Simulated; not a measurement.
## SiC: geometry relaxation

SiC (Fm-3m, 2 atoms in the cell), computed with DFT PBEsol, scalar-relativistic, plane waves, PAW, no spin polarisation.

The structure was built on a prototype by a generator; it need not be a known phase. Figures and captions count atoms from 1; the log counts them from 0 in places.

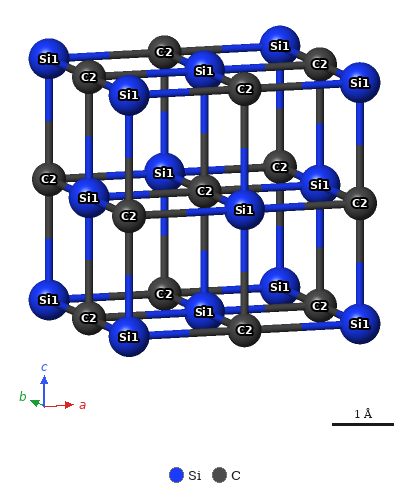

**Figure 1.** The structure as given in the input (ball-and-stick view of the cell 4 times as large as that of the calculation, set on its symmetry axes, seen slightly off an axis; atoms are numbered from 1 in the order of the input). Near neighbours in the crystal (not all of them lie inside the picture): Si has 6 C at 2.02 Å; C has 6 Si at 2.02 Å.

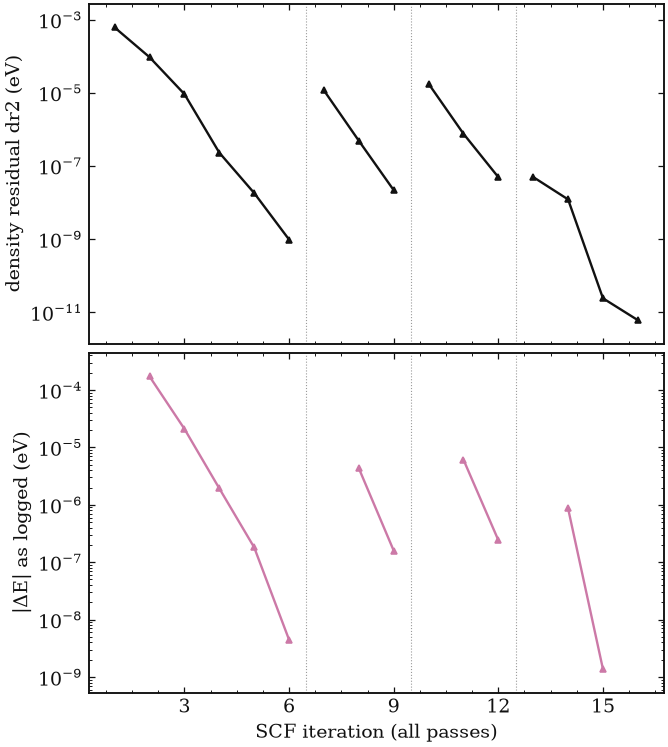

**Figure 2.** Convergence of the self-consistent field: density residual dr2 and size of the energy change against the SCF iteration. The dotted lines part the SCF passes of the relaxation: geometry steps, rejected trials and re-solves on a re-selected basis. The passes take 6, 3, 3 and 4 iterations.

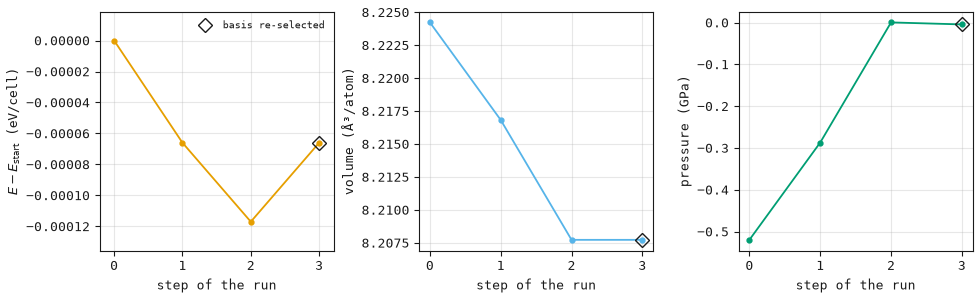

**Figure 3.** Progress of the relaxation, step by step (the first geometry is step 0 here and step 1 in the log). No atom moves by more than 0.005 Å relative to the cell. Cell: a = b = c 4.037 → 4.034 Å (−0.1 %). Volume −0.2 %. The space group stays Fm-3m (No. 225). The energy falls by 0.1 meV per cell of the calculation in 2 geometry steps. All forces vanish by symmetry, so only the cell relaxes. Pressure: −0.52 GPa at the start and 0.00 GPa at the end. A last SCF at the same geometry on a re-selected plane-wave basis shifts the energy by +0.1 meV per cell of the calculation.

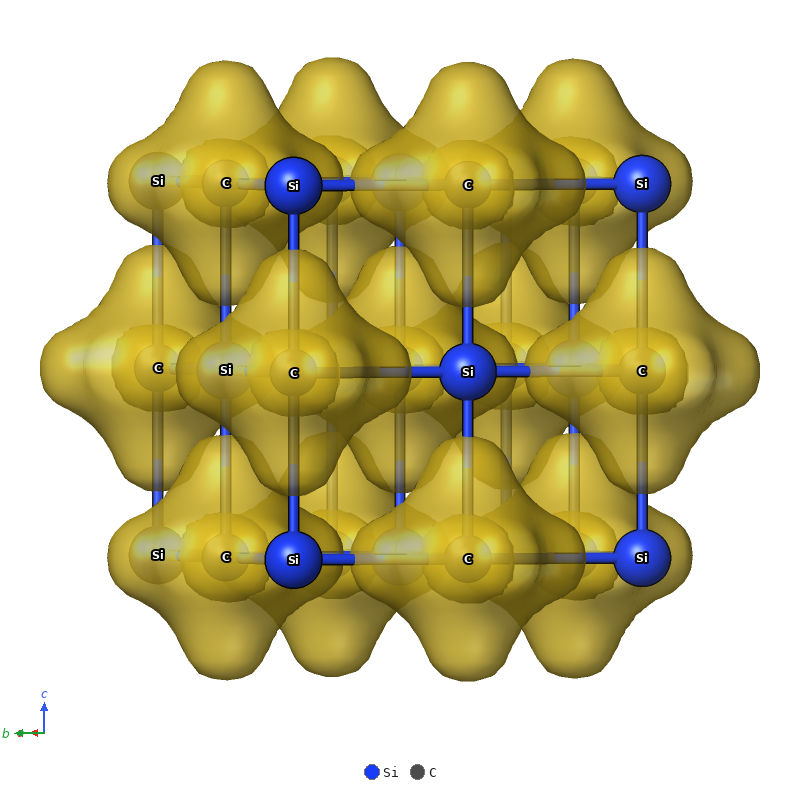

**Figure 4.** Isosurface of the ELF at 0.65 (yellow), seen at an oblique angle. Core shells and regions of very low density are left out. Sticks mark near contacts. The outline is the cell set on symmetry axes. The plotted fields are those of the smooth pseudo-waves, so they aren't physical inside the PAW spheres.

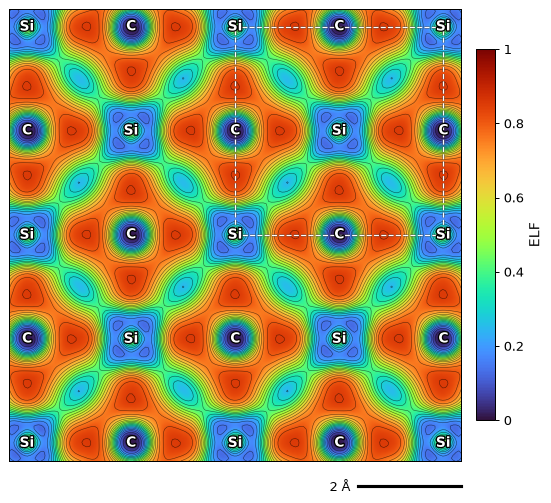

**Figure 5.** Electron localisation function on the (100) plane of the conventional cell. Atoms in the plane: Si and C.

The input and output of the run follow.

## The input
```yaml
crystal:
  lattice:
    - [0.0, 2.0185143573, 2.0185143573]
    - [2.0185143573, 0.0, 2.0185143573]
    - [2.0185143573, 2.0185143573, 0.0]
  atoms:
    - { symbol: Si, position: [0.0, 0.0, 0.0] }
    - { symbol: C, position: [0.5, 0.5, 0.5] }
basis:
  ecutwfc: 420
kpoints:
  mp_grid: { grid: [18, 18, 18] }
hamiltonian:
  xc: pbesol
scf:
  occupations: { method: gaussian, width: 0.1 }
output:
  forces: true
  stress: true
  eigenvalues: true
  write_density: true
  write_potential: true
  elf: true
  volumetric_format: npy
relax:
  adjacent_minimum: "off"
  f_tol: 0.005
  max_steps: 80
  cell: { stress_tol: 0.05 }
```

Launch command:
```bash
dft run input.yaml --threads 2 --pin off --max-ram 5120MiB --backend cpu --events-out ev --progress --plain --runs-dir out
```

## The program's output
```
Engine: dft, x86_64-unknown-linux-gnu
Pseudopotentials: kind: paw
Pseudopotential: Si, paw, valence charge 4, recommended cutoff 420 eV (normal), Si.paw
Pseudopotential: C, paw, valence charge 4, recommended cutoff 420 eV (normal), C.paw
Functional definition: PBEsol
  exchange = pbesol_x
  correlation = pbesol_c
Crystal: 2 atoms, lattice volume = 16.448 Å³
Basis set: ecut = 420 eV, 331 PW (Γ), exchange–correlation on 40×40×40 points (8 copies of the dense FFT grid, shifted against one another)
Bands: 8, of which v1, the nominal top of the filled ones, is band 4 counted from 1 (3 counted from 0)
Symmetry: 48 space group operations
Space group: Fm-3m (ITA 225), of the structure as read, at distance tolerance 2.5e-5 Å
k-points: 195 of 5832
Non-local potential: Si, projectors of the file, l = 0: 2, l = 1: 2, l = 2: 2
Non-local potential: C, projectors of the file, l = 0: 2, l = 1: 2, l = 2: 1
PAW form: soft (Blöchl's): semilocal exchange-correlation on the pseudo side does not see the compensation charge
PAW frozen core: Si, regenerated for the run's functional, and the local potential with it (the file was generated under x = pbe(κ = 0.804, μ = 0.2195149727645171), c = pbe(β = 0.06672455060314922))
PAW frozen core: C, regenerated for the run's functional, and the local potential with it (the file was generated under x = pbe(κ = 0.804, μ = 0.2195149727645171), c = pbe(β = 0.06672455060314922))
PAW one-centre angular grid: Si, 110 points (default); XC on 64 Gauss nodes
PAW one-centre angular grid: C, 110 points (default); XC on 64 Gauss nodes
Initial density: superposition of atomic densities (neutral atoms: chi_scale 0, normalization atom), corrected by the library's trained network
Initial wavefunctions: pseudopotential atomic-orbital guess
Functional: x = pbesol(κ = 0.804, μ = 0.12345679012345678), c = pbesol(β = 0.046)
SCF iter   1: F=—  HF=-867.397158 eV  |F-HF|=—  |Δ(HF+E_count)|=         —  Δρ=2.57e-3  dr2=6.11e-4  ethr=1.77e-3  ⟨swp⟩=5.2  Hψ=11921  notcnv=0
preconditioner: auto → none  [metal: Δε(μ)=0.017 eV  Ē_g=15.110 eV  σ=0.100 eV  W_gap=0.09  n_scr=0 (ndim 8)  ℏωp=25.9 eV  f_vac=0.000  D(μ)=0.29/eV (n_scr^D=0)]
SCF iter   2: F=—  HF=-867.396986 eV  |F-HF|=—  |Δ(HF+E_count)|=   1.72e-4  Δρ=1.20e-3  dr2=9.40e-5  ethr=7.63e-6  ⟨swp⟩=2.1  Hψ=3655  notcnv=0
SCF iter   3: F=—  HF=-867.397007 eV  |F-HF|=—  |Δ(HF+E_count)|=   2.10e-5  Δρ=3.35e-4  dr2=9.20e-6  ethr=1.17e-6  ⟨swp⟩=2.1  Hψ=2349  notcnv=0
SCF iter   4: F=—  HF=-867.397009 eV  |F-HF|=—  |Δ(HF+E_count)|=   1.93e-6  Δρ=5.48e-5  dr2=2.30e-7  ethr=1.15e-7  ⟨swp⟩=2.3  Hψ=2232  notcnv=0
iter 5 did not close the SCF: its close was put off for the readings that it lacked (scf_convergence_deferred on its scf_iter line)
SCF iter   5: F=-867.397009 eV  HF=-867.397009 eV  |F-HF|=1.26e-8  |Δ(HF+E_count)|=   1.81e-7  Δρ=1.07e-5  dr2=1.81e-8  ethr=2.88e-9  ⟨swp⟩=2.6  Hψ=2399  notcnv=0
SCF iter   6: F=-867.397009 eV  HF=-867.397009 eV  |F-HF|=6.05e-10  |Δ(HF+E_count)|=   4.46e-9  Δρ=2.58e-6  dr2=9.66e-10  ethr=2.26e-10  ⟨swp⟩=4.8  Hψ=7142  notcnv=0
SCF 1 converged in 6 iterations: F = -867.397009 eV  dr2 = 9.66e-10
  greatest PAW one-centre occupation: 0.644 electrons in one spin orbital (limit 2), on the C atom at site 1 (counted from 0), in its partial waves of l = 0
relax step   1: F+E_penalty+E_count = -867.39700924 eV  Δ(F+E_penalty+E_count) = +0.000e0 eV  max|allowed force component| = 3.402e-30 eV/Å  Δτ_max = 0.0000 Å  P = -0.520 GPa  Ω = 16.448 Å³  (6 SCF iters, dr2 threshold 1.00e-7 eV, accepted)
Crystal: 2 atoms, lattice volume = 16.434 Å³
Initial density: handed on by an earlier stage of this run
Initial wavefunctions: those handed on with the density
iter 1 solved again at ethr=1.45e-7 eV; its pass at ethr=3.10e-3 eV (dr2=1.16e-5 eV) is discarded
SCF iter   1: F=—  HF=-867.397080 eV  |F-HF|=—  |Δ(HF+E_count)|=         —  Δρ=2.52e-4  dr2=1.16e-5  ethr=1.45e-7  ⟨swp⟩=1.0  Hψ=11808  notcnv=0
preconditioner: auto → none  [metal: Δε(μ)=0.025 eV  Ē_g=15.115 eV  σ=0.100 eV  W_gap=0.14  n_scr=0 (ndim 8)  ℏωp=25.9 eV  f_vac=0.000  D(μ)=0.29/eV (n_scr^D=0)]
SCF iter   2: F=—  HF=-867.397075 eV  |F-HF|=—  |Δ(HF+E_count)|=   4.33e-6  Δρ=5.99e-5  dr2=4.87e-7  ethr=1.45e-7  ⟨swp⟩=2.3  Hψ=2233  notcnv=0
SCF iter   3: F=-867.397075 eV  HF=-867.397075 eV  |F-HF|=4.09e-9  |Δ(HF+E_count)|=   1.59e-7  Δρ=1.58e-5  dr2=2.17e-8  ethr=2.50e-9  ⟨swp⟩=8.9  Hψ=10387  notcnv=0
SCF 2 converged in 3 iterations: F = -867.397075 eV  dr2 = 2.17e-8
relax step   2: F+E_penalty+E_count = -867.39707504 eV  Δ(F+E_penalty+E_count) = -6.580e-5 eV  max|allowed force component| = 2.892e-30 eV/Å  Δτ_max = 0.0000 Å  P = -0.287 GPa  Ω = 16.434 Å³  energy of the carried Pulay correction = +2.854e-5 eV  (3 SCF iters, dr2 threshold 2.00e-7 eV, accepted)
Crystal: 2 atoms, lattice volume = 16.415 Å³
iter 1 solved again at ethr=2.21e-7 eV; its pass at ethr=3.10e-3 eV (dr2=1.77e-5 eV) is discarded
SCF iter   1: F=—  HF=-867.397133 eV  |F-HF|=—  |Δ(HF+E_count)|=         —  Δρ=3.10e-4  dr2=1.77e-5  ethr=2.21e-7  ⟨swp⟩=1.0  Hψ=11804  notcnv=0
preconditioner: auto → none  [metal: Δε(μ)=0.017 eV  Ē_g=15.128 eV  σ=0.100 eV  W_gap=0.10  n_scr=0 (ndim 8)  ℏωp=25.9 eV  f_vac=0.000  D(μ)=0.29/eV (n_scr^D=0)]
SCF iter   2: F=—  HF=-867.397127 eV  |F-HF|=—  |Δ(HF+E_count)|=   6.12e-6  Δρ=7.74e-5  dr2=7.58e-7  ethr=2.21e-7  ⟨swp⟩=2.3  Hψ=2240  notcnv=0
SCF iter   3: F=-867.397126 eV  HF=-867.397126 eV  |F-HF|=8.95e-9  |Δ(HF+E_count)|=   2.42e-7  Δρ=2.39e-5  dr2=4.91e-8  ethr=2.50e-9  ⟨swp⟩=8.9  Hψ=10684  notcnv=0
SCF 3 converged in 3 iterations: F = -867.397126 eV  dr2 = 4.91e-8
relax step   3: F+E_penalty+E_count = -867.39712642 eV  Δ(F+E_penalty+E_count) = -5.138e-5 eV  max|allowed force component| = 1.422e-30 eV/Å  Δτ_max = 0.0000 Å  P = +0.000 GPa  Ω = 16.415 Å³  energy of the carried Pulay correction = +6.366e-5 eV  (3 SCF iters, dr2 threshold 2.00e-7 eV, accepted)
Initial wavefunctions: pseudopotential atomic-orbital guess (no wavefunctions were taken with the density)
iter 1 solved again at ethr=1.46e-8 eV; its pass at ethr=3.10e-3 eV (dr2=1.17e-6 eV) is discarded
SCF iter   1: F=—  HF=-867.397076 eV  |F-HF|=—  |Δ(HF+E_count)|=         —  Δρ=2.44e-5  dr2=4.95e-8  ethr=1.46e-8  ⟨swp⟩=3.0  Hψ=16557  notcnv=0
preconditioner: auto → none  [metal: Δε(μ)=0.020 eV  Ē_g=15.127 eV  σ=0.100 eV  W_gap=0.11  n_scr=0 (ndim 8)  ℏωp=25.9 eV  f_vac=0.000  D(μ)=0.29/eV (n_scr^D=0)]
SCF iter   2: F=—  HF=-867.397075 eV  |F-HF|=—  |Δ(HF+E_count)|=   8.63e-7  Δρ=1.21e-5  dr2=1.21e-8  ethr=6.19e-10  ⟨swp⟩=1.0  Hψ=1560  notcnv=0
SCF iter   3: F=—  HF=-867.397075 eV  |F-HF|=—  |Δ(HF+E_count)|=   1.37e-9  Δρ=4.70e-7  dr2=2.39e-11  ethr=1.51e-10  ⟨swp⟩=2.0  Hψ=2301  notcnv=0
SCF iter   4: F=-867.397075 eV  HF=-867.397075 eV  |F-HF|=2.96e-12  |Δ(HF+E_count)|=    0.00e0  Δρ=2.15e-7  dr2=6.03e-12  ethr=1.00e-12  ⟨swp⟩=5.2  Hψ=5929  notcnv=0
SCF 4 converged in 4 iterations: F = -867.397075 eV  dr2 = 6.03e-12
relax step   4: F+E_penalty+E_count = -867.39707504 eV  Δ(F+E_penalty+E_count) = +5.138e-5 eV  max|allowed force component| = 1.183e-30 eV/Å  Δτ_max = 0.0000 Å  P = -0.004 GPa  Ω = 16.415 Å³  stress off target by 4.34e-3 GPa  SCF on the basis re-selected at this cell (its energy is not comparable with the rows above)  (4 SCF iters)
basis re-selected at this cell: Δ(F+E_penalty+E_count) = +5.138e-5 eV, ΔP = -0.005 GPa vs the last step (what re-selecting the basis moved, of the pressure what is left beyond the Pulay correction that the steps carried, after the strain that the cell walked since its last selection, with what the two solves' SCF thresholds leave and, on support functions, any second-order correction that the steps lacked; it is no measure of the basis error at this ecutwfc). This SCF's stress stands 4.34e-3 GPa from its target on what of the cell is left free (relax.cell.stress_tol is 5.00e-2 GPa) and its largest allowed force component is 1.18e-30 eV/Å (relax.f_tol is 5.00e-3 eV/Å): within both
SCF converged after 4 iterations
Free energy (F): -867.397075 eV
Harris-Foulkes:  -867.397075 eV  (|F-HF|=2.96e-12)
Internal energy: -867.395635 eV  (E = F + TS)
E sigma→0 (E₀):  -867.396355 eV
Entropy (-TS):   -0.001440 eV (-0.720 meV/atom)
Fermi energy:    14.182326 eV
--- Per-component energies (eV) ---
  E_band       = 55.495390
  E_kinetic    = 139.945873
  E_local      = -52.052928  (includes V_loc(G=0)·N_el)
  E_nonlocal   = 49.879222
  E_hartree    = 19.054360
  E_xc         = -106.144341
  E_vxc        = -111.279689  (∫ρ·V_xc dr)
  E_paw        = -594.062790  (= ΣΔE_a)
  E_vpaw       = -9.105801  (= ΣTr[D̂ρ^β])
  E_aug_tail   = 0.000012  (compensation charges beyond the density's cutoff)
  E_ewald      = -324.067704
  E_core_change = 0.052661  (= ΣΔE_core)
  E_smearing   = -0.001440  (= −TS)
  E_closure    = -0.000000  (closes the sum)
  Σ components = -867.397075   (vs F -867.397075, Δ=0.00e0)
--- Forces (eV/Å), atoms counted from 1 ---
  atom   1  Si    -0.00000000     0.00000000     0.00000000
  atom   2  C      0.00000000    -0.00000000    -0.00000000
  max |Σ_I F_I| component: 1.84e-30 eV/Å
--- Stress (GPa, compression-positive) ---
       -0.004344      -0.000000      -0.000000
       -0.000000      -0.004344      -0.000000
       -0.000000      -0.000000      -0.004344
  P = ⅓ Tr σ = -0.0043 GPa (-0.043 kbar)
--- Band table (eV; the first three rows and the last of 195) ---
  k-point 0: bands = ["-4.3568", "14.2477", "14.2477", "14.2477", "21.9274", "23.1014", "23.1014", "23.1014"]
  k-point 1: bands = ["-4.2810", "13.8156", "14.1982", "14.1982", "22.0612", "22.9927", "23.2381", "23.2381"]
  k-point 2: bands = ["-4.0542", "12.6993", "14.0641", "14.0641", "21.9254", "23.2787", "23.4701", "23.4701"]
  k-point 194: bands = ["3.3544", "5.8157", "6.6391", "7.1368", "18.6427", "22.5559", "22.8272", "25.1033"]
--- Relaxed structure (3 steps of the walk, 3 accepted, 1 SCFs on fresh bases) ---
  F+E_penalty+E_count = -867.39707504 eV   max|allowed force component| = 1.183e-30 eV/Å   (the final SCF, on the basis selected at the relaxed cell)
  cell:  # Å, volume = 16.4154 Å³
    - [-1.2109470096928424e-33, 2.0171625766808794, 2.0171625766808794]
    - [2.0171625766808794, -1.6405393683305377e-33, 2.0171625766808794]
    - [2.0171625766808794, 2.0171625766808794, -2.0250807264381267e-33]
  atoms:
    - { symbol: Si, position: [-2.7176622667706004e-38, 1.9411873333978866e-38, 5.047087066707954e-38] }
    - { symbol: C, position: [0.5, 0.5, 0.5] }
```

## Trajectory as extended XYZ (Å, eV, eV/Å), 4 frames, from step=1 to step=4
```
2
Lattice="0.0000 2.0185 2.0185 2.0185 0.0000 2.0185 2.0185 2.0185 0.0000" Properties=species:S:1:pos:R:3:forces:R:3 step=1 energy=-867.39701 pressure_GPa=-0.52
Si    0.0000    0.0000    0.0000    0.0000   0.0000   0.0000
C     2.0185    2.0185    2.0185    0.0000   0.0000   0.0000
2
Lattice="0.0000 2.0179 2.0179 2.0179 0.0000 2.0179 2.0179 2.0179 0.0000" Properties=species:S:1:pos:R:3:forces:R:3 step=2 energy=-867.39707 pressure_GPa=-0.29
Si    0.0000    0.0000    0.0000    0.0000   0.0000   0.0000
C     2.0179    2.0179    2.0179    0.0000   0.0000   0.0000
2
Lattice="0.0000 2.0172 2.0172 2.0172 0.0000 2.0172 2.0172 2.0172 0.0000" Properties=species:S:1:pos:R:3:forces:R:3 step=3 energy=-867.39713 pressure_GPa=0.00
Si    0.0000    0.0000    0.0000    0.0000   0.0000   0.0000
C     2.0172    2.0172    2.0172    0.0000   0.0000   0.0000
2
Lattice="0.0000 2.0172 2.0172 2.0172 0.0000 2.0172 2.0172 2.0172 0.0000" Properties=species:S:1:pos:R:3:forces:R:3 step=4 energy=-867.39707 pressure_GPa=-0.00
Si    0.0000    0.0000    0.0000    0.0000   0.0000   0.0000
C     2.0172    2.0172    2.0172    0.0000   0.0000   0.0000
```

## Results in brief

- outcome: converged
- space group (tolerance 0.01 Å): Fm-3m (225)
- electrons treated: 8
- free energy: −867.3971 eV
- Fermi energy: 14.182 eV
- gap on the k-point mesh: none (metallic)
- pressure: 0.00 GPa
- final volume: 16.42 Å³
- largest force (length of the vector) at the end: under 0.001 eV/Å
- final cell: a = 2.853 Å, b = 2.853 Å, c = 2.853 Å, α = 60.00°, β = 60.00°, γ = 60.00°
- hardware: 2 threads of Intel Xeon @ 2.50GHz (Skylake/Cascade Lake), 16 GiB of memory available, shared host
- wall time: 4.5 s (CPU time 8.5 s)
- peak memory: 0.39 GiB
